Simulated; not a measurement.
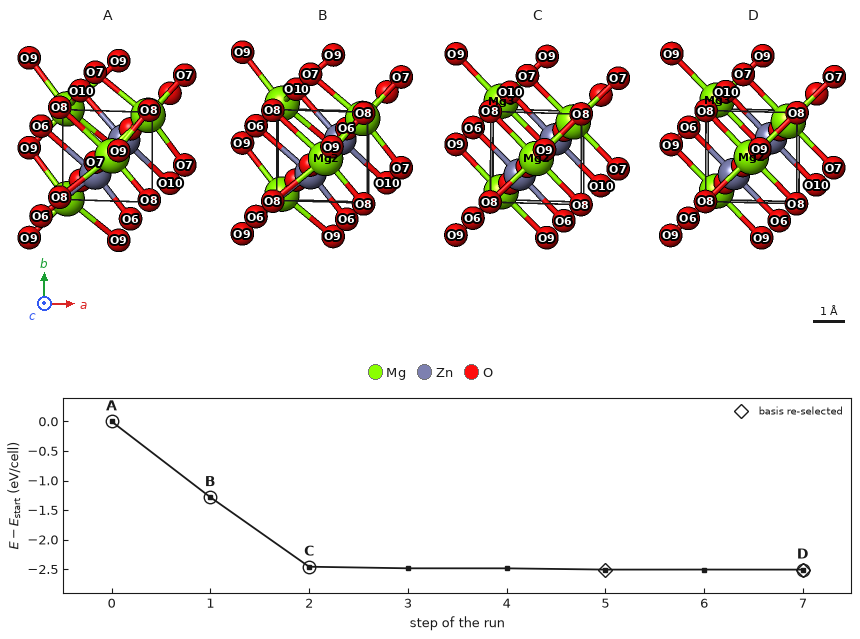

Frames of a relaxation of solid Mg$_{3}$Zn$_{2}$O$_{5}$ (a generated structure, set up in P1) (coarse preliminary run), marked on the history of the run. The picture is a ball-and-stick view of the cell of the calculation, reduced to other axes, seen along the c axis. Lengths and directions refer to the drawn axes.

Theory: DFT PBE, scalar-relativistic, plane waves, PAW. Settings: plane-wave cutoff 420 eV; k-point mesh 4 × 4 × 4; occupations gaussian; smearing width 0.1 eV; no spin polarisation; cell and atoms relaxed; force threshold 0.025 eV/Å; at most 60 steps.

Describe the path.

The atom that moves furthest relative to the cell is a Mg atom (0.38 Å roughly along [2 3 −1]). Largest moves by element: Mg 0.38 Å, O 0.21 Å, Zn 0.20 Å. Cell: a 2.981 → 3.034 Å (+1.8 %), b 2.994 → 3.034 Å (+1.3 %), c 10.782 → 10.914 Å (+1.2 %), α 97.3° → 98.0°, β 97.2° → 98.0°, γ 90.9° → 90.0°. Volume +4.1 %. Among the contacts that change: Mg–Mg 2.636 → 3.025 Å, Mg–O 1.793 → 2.145 Å, Mg–Mg 2.691 → 3.025 Å, Mg–O 2.458 → 2.145 Å. Among the angles between lasting bonds that change: Mg–O–Mg 154.6° → 178.7°, O–Mg–O 154.6° → 178.7°, O–Mg–O 114.1° → 90.7°. The space group (tolerance 0.01 Å) goes from P1 (No. 1) to I4/mmm (No. 139). Over 5 accepted moves (7 points after the start) the energy falls by 2.507 eV per cell of the calculation. The largest force component goes from 3.7 to 0.0039 eV/Å. Pressure: 19.63 GPa at the start and −0.04 GPa at the end. The SCF was repeated twice at an unchanged geometry on a basis and grid sized afresh for the cell, which shifted the energy by 21.4 meV per cell of the calculation at most. The run took 72 s on 4 threads of Intel(R) Xeon(R) Processor @ 2.50GHz (Skylake/Cascade Lake), with other jobs on the host, peak memory 0.53 GiB. Energy changes below include the shifts from bases selected anew. From step 0 to 1: a Mg atom moves most (0.18 Å), volume +3.2 %, energy −1.281 eV per cell of the calculation. From step 1 to 2: a Mg atom moves most (0.20 Å), volume +0.3 %, energy −1.176 eV per cell of the calculation. From step 2 to 7: a Zn atom moves most (0.04 Å), volume +0.5 %, energy −49.1 meV per cell of the calculation.
